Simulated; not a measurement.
## Energy of BN along a strain of the cell

System: BN (slab, 2 atoms in the cell).
Method: DFT PBE, scalar-relativistic, plane waves, PAW, no spin polarisation.

The 7 runs differ only in the geometry, by a strain of the cell at fixed fractional positions. Against run 4, the strain is εxx = η and εyy = η.

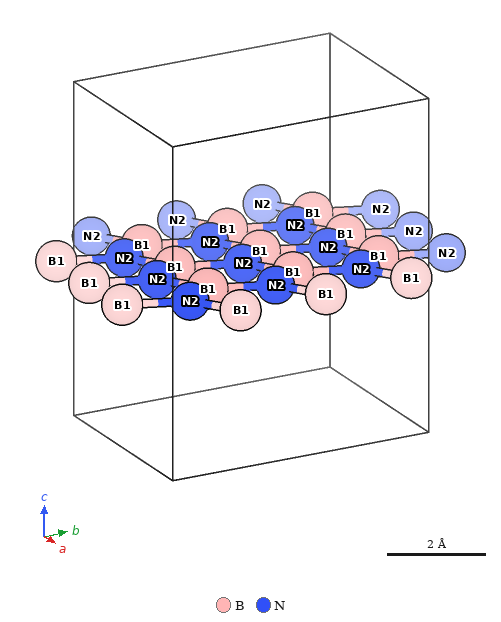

Figure 1. The structure of run 4 (ball-and-stick view of the 3 × 3 repeat of the cell, with the vacuum cut short, seen slightly off an axis; neighbours outside the cell are drawn fainter; atoms are numbered from 1 in the order of the input).

**Input of run 4**
```yaml
crystal:
  lattice:
    - [2.517, 0.0, 0.0]
    - [-1.2585, 2.1797859413, 0.0]
    - [0.0, 0.0, 28.0]
  atoms:
    - { symbol: B, position: [0.3333333333, 0.6666666667, 0.5] }
    - { symbol: "N", position: [0.6666666667, 0.3333333333, 0.5] }
  periodic: [true, true, false]
basis:
  ecutwfc: 420
kpoints:
  mp_grid: { grid: [12, 12, 1] }
hamiltonian:
  xc: pbe
scf:
  occupations: { method: gaussian, width: 0.02 }
output:
  forces: true
  stress: true
  eigenvalues: true
```

Command:
```bash
dft run input.yaml --threads 1 --pin off --max-ram 3072MiB --backend cpu --events-out ev --progress --plain --runs-dir out
```

Lattice vectors (Å) and fractional positions of run 4:
```
   2.517000    0.000000    0.000000
  -1.258500    2.179786    0.000000
   0.000000    0.000000   28.000000
B   0.333333  0.666667  0.500000
N   0.666667  0.333333  0.500000
```

Run 2 differs from it as follows:
```diff
-    - [2.517, 0.0, 0.0]
-    - [-1.2585, 2.1797859413, 0.0]
+    - [2.421, 0.0, 0.0]
+    - [-1.2105, 2.0966475025, 0.0]
```

**Results, with one run withheld**

```tsv
run	strain parameter η (%)	free energy per atom, from the lowest run given (meV)	gap on the mesh (eV)
1	−5.7608	217.07	4.47
2	−3.8141	?	?
3	−1.9070	18.33	4.64
4	0.0000	0.00	4.65
5	1.9468	26.11	4.50
6	3.8538	89.48	4.35
7	5.8006	187.11	4.21
```

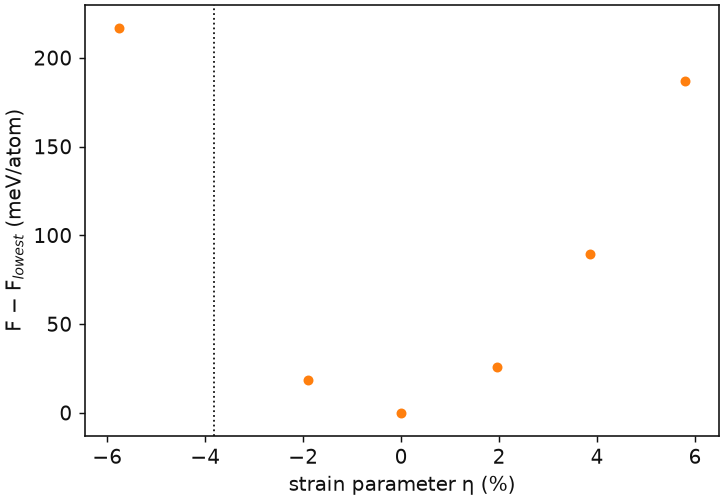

Figure 2. Free energy per atom of the runs given; the dotted line marks run 2.

Estimate the energy of run 2 from the others.

A cubic polynomial in the coordinate, fitted to the 6 runs given, misses them by at most 0.26 meV per atom. With x = η − 0.6556, it reads F = 3.7997 + 10.008 x + 5.7607 x² − 0.1525 x³ (meV per atom). At run 2 it gives 87.77 meV per atom, and the run itself gives 86.97. The fit has its minimum at η = −0.1850 %. So low a polynomial doesn't follow these energies more closely. The gap on the mesh lies between 4.21 eV (run 7) and 4.65 eV (run 4); run 2 has 4.56 eV. These are gaps of this functional on this mesh, which can miss the band edges; they aren't the measured gap.

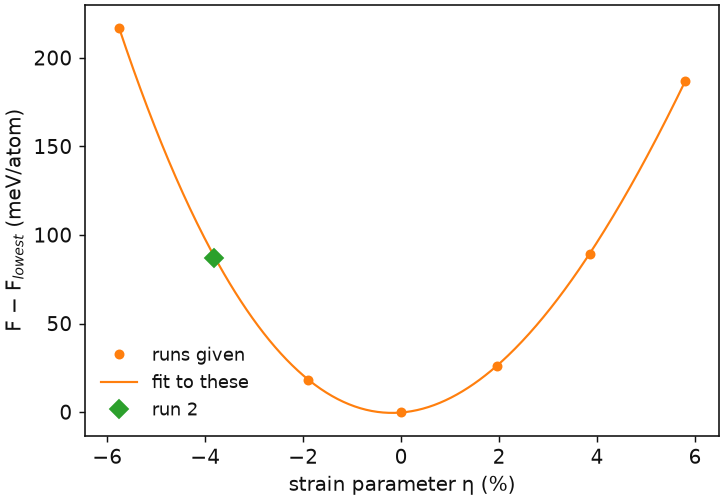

Figure 3. The fit and the withheld run.

**Output, shortened to warnings, some set-up lines, iterations and results (run 2)**
```
Basis set: ecut = 420 eV, 2691 PW (Γ), exchange–correlation on 36×36×384 points (8 copies of the dense FFT grid, shifted against one another)
Symmetry: 12 space group operations
k-points: 19 of 144 (time reversal used)
Initial density: superposition of atomic densities (neutral atoms: chi_scale 0, normalization atom), corrected by the library's trained network
[...]
SCF iter   1: F=—  HF=-542.251213 eV  |F-HF|=—  |Δ(HF+E_count)|=         —  Δρ=9.88e-4  dr2=1.26e-3  ethr=1.77e-3  ⟨swp⟩=9.4  Hψ=1632  notcnv=0
SCF iter   2: F=—  HF=-542.252620 eV  |F-HF|=—  |Δ(HF+E_count)|=   1.41e-3  Δρ=4.87e-4  dr2=3.04e-4  ethr=1.57e-5  ⟨swp⟩=4.1  Hψ=573  notcnv=0
SCF iter   3: F=—  HF=-542.252967 eV  |F-HF|=—  |Δ(HF+E_count)|=   3.46e-4  Δρ=1.03e-4  dr2=1.35e-5  ethr=3.80e-6  ⟨swp⟩=4.2  Hψ=363  notcnv=0
SCF iter   4: F=—  HF=-542.252960 eV  |F-HF|=—  |Δ(HF+E_count)|=   6.36e-6  Δρ=3.20e-5  dr2=8.82e-7  ethr=1.68e-7  ⟨swp⟩=3.7  Hψ=406  notcnv=0
SCF iter   5: F=—  HF=-542.252960 eV  |F-HF|=—  |Δ(HF+E_count)|=   4.02e-7  Δρ=1.39e-5  dr2=1.24e-7  ethr=1.10e-8  ⟨swp⟩=2.7  Hψ=262  notcnv=0
SCF iter   6: F=-542.252960 eV  HF=-542.252960 eV  |F-HF|=9.50e-10  |Δ(HF+E_count)|=   2.43e-7  Δρ=3.00e-6  dr2=7.73e-9  ethr=1.25e-9  ⟨swp⟩=11.6  Hψ=1110  notcnv=0
SCF 1 converged in 6 iterations: F = -542.252960 eV  dr2 = 7.73e-9
SCF converged after 6 iterations
Free energy (F): -542.252960 eV
Harris-Foulkes:  -542.252960 eV  (|F-HF|=9.50e-10)
Internal energy: -542.252960 eV  (E = F + TS)
E sigma→0 (E₀):  -542.252960 eV
Fermi energy:    -3.375457 eV
--- Per-component energies (eV) ---
  E_band       = -104.359324
  E_kinetic    = 188.566083
  E_local      = -7623.546281  (includes V_loc(G=0)·N_el)
  E_nonlocal   = 59.052878
  E_hartree    = 3705.516632
  E_xc         = -93.394024
  E_vxc        = -115.912535  (∫ρ·V_xc dr)
  E_paw        = -207.458939  (= ΣΔE_a)
  E_vpaw       = -23.550318  (= ΣTr[D̂ρ^β])
  E_aug_tail   = 0.000102  (compensation charges beyond the density's cutoff)
  E_ewald      = 3429.010589
  E_smearing   = -0.000000  (= −TS)
  E_closure    = -0.000000  (closes the sum)
  Σ components = -542.252960   (vs F -542.252960, Δ=0.00e0)
--- Forces (eV/Å), atoms counted from 1 ---
  atom   1  B      0.00000000     0.00000000    -0.00000000
  atom   2  N      0.00000000    -0.00000000     0.00000000
  max |Σ_I F_I| component: 7.03e-16 eV/Å
--- 2D stress c σ (N/m, compression-positive) ---
       15.339158      -0.000000       0.000000
       -0.000000      15.339158       0.000000
        0.000000       0.000000       0.000000
  P = ½ c Tr σ = 15.3392 N/m
  ° read free of the cell's end (the report's vacuum.weakly_bound_levels)
```

Time and hardware: 7 timed runs behind this (PBE single point; inputs of 2 atoms) took 1.3 to 1.7 s of wall time each (median 1.7 s), on one thread of AMD EPYC 9R45 (Zen 5). The hosts were shared with other jobs. The program was a development build.
